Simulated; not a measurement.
SnSe: geometry relaxation (part 4 of 4)

Continued. System: SnSe (10 atoms in the cell). Method: DFT PBE, scalar-relativistic, plane waves, PAW, spin-polarised; cutoff 420 eV, 1×1×14 k-mesh, Gaussian smearing of 0.05 eV, collinear spins. It belongs to a series of runs on one base structure; here: zigzag ribbon, 5 formula units a period, edge spins opposed.

Geometry of the input (Å; fractional positions):
```
23.7000  0.0000  0.0000
0.0000  10.9000  0.0000
0.0000  0.0000  3.9143
Sn 0.2378  0.4287  0.5000
Sn 0.3808  0.4287  0.0000
Sn 0.5238  0.4287  0.5000
Sn 0.6669  0.4287  0.0000
Sn 0.8099  0.4287  0.5000
Se 0.1901  0.5713  1.0000
Se 0.3331  0.5713  0.5000
Se 0.4762  0.5713  1.0000
Se 0.6192  0.5713  0.5000
Se 0.7622  0.5713  1.0000
```

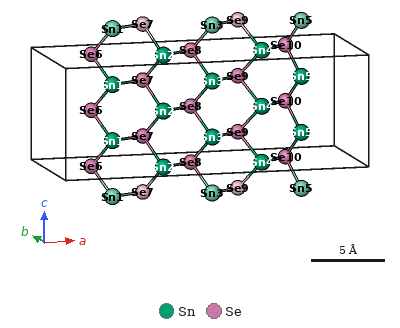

Figure 1. The geometry at step 6 of the log (ball-and-stick view of the 2 repeat of the cell, with the vacuum cut short, seen slightly off an axis; neighbours outside the cell are drawn fainter; atoms are numbered from 1 in the order of the input).

Trajectory as extended XYZ (Å, eV, eV/Å), 10 frames, from step=1 to step=10
```
10
Lattice="23.7000 0.0000 0.0000 0.0000 10.9000 0.0000 0.0000 0.0000 3.9143" Properties=species:S:1:pos:R:3:forces:R:3 step=1 energy=-57468.10310 pressure_GPa=-0.17
Sn    5.6353    4.6724    1.9571   -0.7019   0.8178   0.0000
Sn    9.0251    4.6724    0.0000   -0.1979  -0.0081   0.0000
Sn   12.4150    4.6724    1.9571   -0.1977  -0.0269   0.0000
Sn   15.8048    4.6724    0.0000   -0.1069  -0.2828   0.0000
Sn   19.1947    4.6724    1.9571   -0.4365   0.3496   0.0000
Se    4.5053    6.2276    3.9143    0.4536  -0.8452   0.0000
Se    7.8952    6.2276    1.9571    0.2928  -0.0740   0.0000
Se   11.2850    6.2276    3.9143    0.2147   0.0372   0.0000
Se   14.6749    6.2276    1.9571    0.1299   0.1466   0.0000
Se   18.0647    6.2276    3.9143    0.5499  -0.1142   0.0000
10
Lattice="23.7000 0.0000 0.0000 0.0000 10.9000 0.0000 0.0000 0.0000 3.9248" Properties=species:S:1:pos:R:3:forces:R:3 step=2 energy=-57468.31297 pressure_GPa=0.03
Sn    5.5107    4.8130    1.9624    0.2823  -0.2537   0.0000
Sn    9.0463    4.6375    0.0000    0.0775  -0.0669   0.0000
Sn   12.4126    4.6644    1.9624    0.0755   0.0475   0.0000
Sn   15.8616    4.5856    0.0000    0.0440   0.2251   0.0000
Sn   19.0304    4.7688    1.9624    0.0076  -0.2723   0.0000
Se    4.4351    6.1057    3.9248   -0.3164   0.2875   0.0000
Se    7.9818    6.1765    1.9624   -0.0500   0.0552   0.0000
Se   11.3530    6.2289    3.9248   -0.0300  -0.0257   0.0000
Se   14.7590    6.1987    1.9624   -0.0253  -0.2537   0.0000
Se   18.1095    6.3209    3.9248   -0.0651   0.2569   0.0000
10
Lattice="23.7000 0.0000 0.0000 0.0000 10.9000 0.0000 0.0000 0.0000 3.9049" Properties=species:S:1:pos:R:3:forces:R:3 step=3 energy=-57468.36512 pressure_GPa=-0.04
Sn    5.4539    4.8734    1.9525   -0.0350   0.0229   0.0000
Sn    9.0652    4.5940    0.0000   -0.0200   0.0024   0.0000
Sn   12.4510    4.6223    1.9525    0.0116  -0.0352   0.0000
Sn   15.9735    4.6043    0.0000    0.1039   0.0465   0.0000
Sn   18.9765    4.7562    1.9525   -0.0619  -0.0803   0.0000
Se    4.2917    6.1750    3.9049    0.0593  -0.0339   0.0000
Se    7.9758    6.1469    1.9525    0.0092   0.0175   0.0000
Se   11.3694    6.1832    3.9049   -0.0089   0.0093   0.0000
Se   14.7928    6.1359    1.9525   -0.1002  -0.0138   0.0000
Se   18.1501    6.4087    3.9049    0.0418   0.0645   0.0000
10
Lattice="23.7000 0.0000 0.0000 0.0000 10.9000 0.0000 0.0000 0.0000 3.8827" Properties=species:S:1:pos:R:3:forces:R:3 step=4 energy=-57468.38336 pressure_GPa=-0.06
Sn    5.4593    4.8698    1.9413   -0.0230   0.0926   0.0000
Sn    9.0354    4.5700    0.0000   -0.0328   0.0833   0.0000
Sn   12.4272    4.5412    1.9413    0.0018  -0.0024   0.0000
Sn   16.0824    4.6900    0.0000   -0.0578   0.0383   0.0000
Sn   18.8907    4.7396    1.9413   -0.0205   0.0875   0.0000
Se    4.2934    6.1834    3.8827    0.0682  -0.0711   0.0000
Se    7.9802    6.1638    1.9413   -0.0101  -0.0806   0.0000
Se   11.3608    6.1277    3.8827    0.0019  -0.0505   0.0000
Se   14.7330    6.1010    1.9413    0.0451   0.0008   0.0000
Se   18.2376    6.5135    3.8827    0.0272  -0.0980   0.0000
10
Lattice="23.7000 0.0000 0.0000 0.0000 10.9000 0.0000 0.0000 0.0000 3.8912" Properties=species:S:1:pos:R:3:forces:R:3 step=5 energy=-57468.38694 pressure_GPa=-0.01
Sn    5.4588    4.8724    1.9456   -0.0044   0.0015   0.0000
Sn    9.0201    4.5860    0.0000   -0.0132  -0.0392   0.0000
Sn   12.4533    4.5167    1.9456    0.0065  -0.0095   0.0000
Sn   16.0515    4.7136    0.0000    0.0119  -0.0482   0.0000
Sn   18.9031    4.7509    1.9456   -0.0253  -0.0125   0.0000
Se    4.3059    6.1789    3.8912    0.0069  -0.0027   0.0000
Se    7.9671    6.1654    1.9456    0.0212   0.0272   0.0000
Se   11.3775    6.0891    3.8912   -0.0177   0.0084   0.0000
Se   14.7263    6.1275    1.9456    0.0051   0.0447   0.0000
Se   18.2364    6.4995    3.8912    0.0091   0.0303   0.0000
10
Lattice="23.7000 0.0000 0.0000 0.0000 10.9000 0.0000 0.0000 0.0000 3.8907" Properties=species:S:1:pos:R:3:forces:R:3 step=6 energy=-57468.38833 pressure_GPa=0.00
Sn    5.4795    4.8747    1.9454   -0.0027  -0.0074   0.0000
Sn    9.0170    4.5653    0.0000    0.0044  -0.0193   0.0000
Sn   12.4690    4.5114    1.9454    0.0085   0.0114   0.0000
Sn   16.0392    4.7124    0.0000    0.0050  -0.0038   0.0000
Sn   18.8633    4.7637    1.9454    0.0145  -0.0148   0.0000
Se    4.3290    6.1813    3.8907   -0.0042   0.0070   0.0000
Se    7.9889    6.1609    1.9454    0.0082   0.0176   0.0000
Se   11.3731    6.0705    3.8907   -0.0086  -0.0104   0.0000
Se   14.7308    6.1428    1.9454   -0.0371   0.0116   0.0000
Se   18.2103    6.5169    3.8907    0.0120   0.0082   0.0000
10
Lattice="23.7000 0.0000 0.0000 0.0000 10.9000 0.0000 0.0000 0.0000 3.8871" Properties=species:S:1:pos:R:3:forces:R:3 step=7 energy=-57468.38953 pressure_GPa=0.00
Sn    5.4782    4.8857    1.9435    0.0053  -0.0002   0.0000
Sn    9.0162    4.5280    0.0000    0.0119  -0.0166   0.0000
Sn   12.4940    4.5136    1.9435   -0.0108  -0.0133   0.0000
Sn   16.0165    4.7492    0.0000    0.0023   0.0056   0.0000
Sn   18.8464    4.7386    1.9435   -0.0033   0.0012   0.0000
Se    4.3381    6.2035    3.8871    0.0021   0.0050   0.0000
Se    8.0102    6.1368    1.9435   -0.0289   0.0127   0.0000
Se   11.3609    6.0450    3.8871   -0.0007  -0.0023   0.0000
Se   14.7125    6.1916    1.9435    0.0167   0.0115   0.0000
Se   18.2271    6.5079    3.8871    0.0055  -0.0036   0.0000
10
Lattice="23.7000 0.0000 0.0000 0.0000 10.9000 0.0000 0.0000 0.0000 3.8906" Properties=species:S:1:pos:R:3:forces:R:3 step=8 energy=-57468.38976 pressure_GPa=-0.01
Sn    5.4710    4.8870    1.9453   -0.0189   0.0063   0.0000
Sn    9.0120    4.5135    0.0000   -0.0164   0.0108   0.0000
Sn   12.4998    4.5107    1.9453    0.0218   0.0020   0.0000
Sn   16.0154    4.7680    0.0000    0.0083  -0.0056   0.0000
Sn   18.8387    4.7294    1.9453    0.0024  -0.0015   0.0000
Se    4.3479    6.2200    3.8906    0.0043  -0.0085   0.0000
Se    8.0003    6.1252    1.9453    0.0212  -0.0144   0.0000
Se   11.3552    6.0306    3.8906    0.0009   0.0135   0.0000
Se   14.7153    6.2095    1.9453   -0.0193  -0.0014   0.0000
Se   18.2444    6.5061    3.8906   -0.0042  -0.0013   0.0000
10
Lattice="23.7000 0.0000 0.0000 0.0000 10.9000 0.0000 0.0000 0.0000 3.8905" Properties=species:S:1:pos:R:3:forces:R:3 step=9 energy=-57468.38994 pressure_GPa=-0.01
Sn    5.4581    4.8895    1.9453    0.0039   0.0030   0.0000
Sn    9.0144    4.5069    0.0000    0.0073  -0.0006   0.0000
Sn   12.5088    4.5133    1.9453   -0.0007  -0.0014   0.0000
Sn   16.0163    4.7709    0.0000   -0.0076   0.0005   0.0000
Sn   18.8379    4.7273    1.9453    0.0027  -0.0020   0.0000
Se    4.3441    6.2283    3.8905   -0.0013   0.0002   0.0000
Se    8.0009    6.1131    1.9453   -0.0032   0.0001   0.0000
Se   11.3584    6.0304    3.8905   -0.0080  -0.0025   0.0000
Se   14.7157    6.2156    1.9453    0.0046  -0.0018   0.0000
Se   18.2454    6.5047    3.8905    0.0024   0.0045   0.0000
10
Lattice="23.7000 0.0000 0.0000 0.0000 10.9000 0.0000 0.0000 0.0000 3.8905" Properties=species:S:1:pos:R:3:forces:R:3 step=10 energy=-57468.38966 pressure_GPa=-0.01
Sn    5.4581    4.8895    1.9453    0.0039   0.0030   0.0000
Sn    9.0144    4.5069    0.0000    0.0073  -0.0007   0.0000
Sn   12.5088    4.5133    1.9453   -0.0007  -0.0014   0.0000
Sn   16.0163    4.7709    0.0000   -0.0076   0.0005   0.0000
Sn   18.8379    4.7273    1.9453    0.0028  -0.0021   0.0000
Se    4.3441    6.2283    3.8905   -0.0013   0.0002   0.0000
Se    8.0009    6.1131    1.9453   -0.0032   0.0001   0.0000
Se   11.3584    6.0304    3.8905   -0.0081  -0.0024   0.0000
Se   14.7157    6.2156    1.9453    0.0046  -0.0017   0.0000
Se   18.2454    6.5047    3.8905    0.0024   0.0045   0.0000
```

Key numbers

- outcome: converged
- electrons treated: 150
- free energy: −57468.3897 eV
- Fermi energy: −1.069 eV
- gap on the k-point mesh: none (metallic)
- net moment of the cell: 0.00 μB
- integrated absolute moment: 1.08 μB
- final volume: 1005.05 Å³
- largest force (length of the vector) at the end: 0.008 eV/Å
- hardware: 4 threads of Intel Xeon (Sapphire Rapids), 32 GiB of memory available, shared host
- wall time: 12 min (CPU time 43 min)
- peak memory: 2.8 GiB

Notes

The program warns: the exchange-correlation potential is rough where the density is thin.
